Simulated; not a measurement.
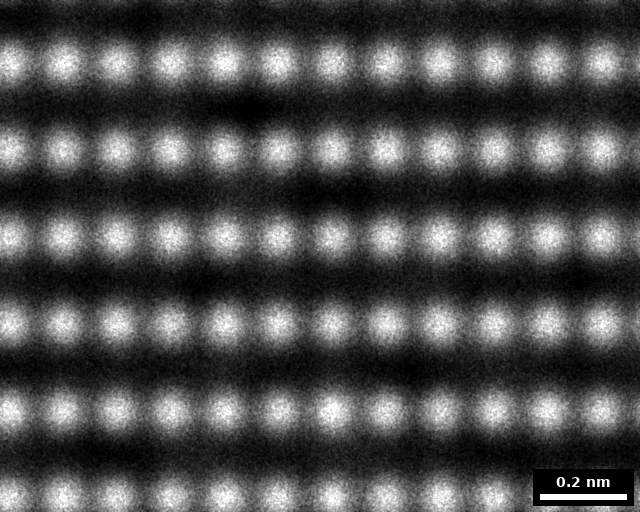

Dark-field STEM-like image of Co (P6_3/mmc, No. 194) along [210]. Simulation: incoherent imaging, intensity Z^1.7 per atom, probe width 0.82 Å, thin sample. Shot noise and the speckle of an amorphous layer were added. Structure: a calculation's starting geometry; the starting structure was generated, so it need not be a known form of this composition.

### What can be read from this image?

The columns repeat on a rectangular net of 1.27 × 2.05 Å (plane group p2mm). All columns are alike (Co). The shortest distance between visible columns is 1.27 Å in projection. Along the beam the structure repeats every 4.39 Å (by the cell; the image doesn't show it).

The calculation behind this (2 atoms in its input) took 70 s of wall time on 2 threads (processor not recorded). The program was a development build.
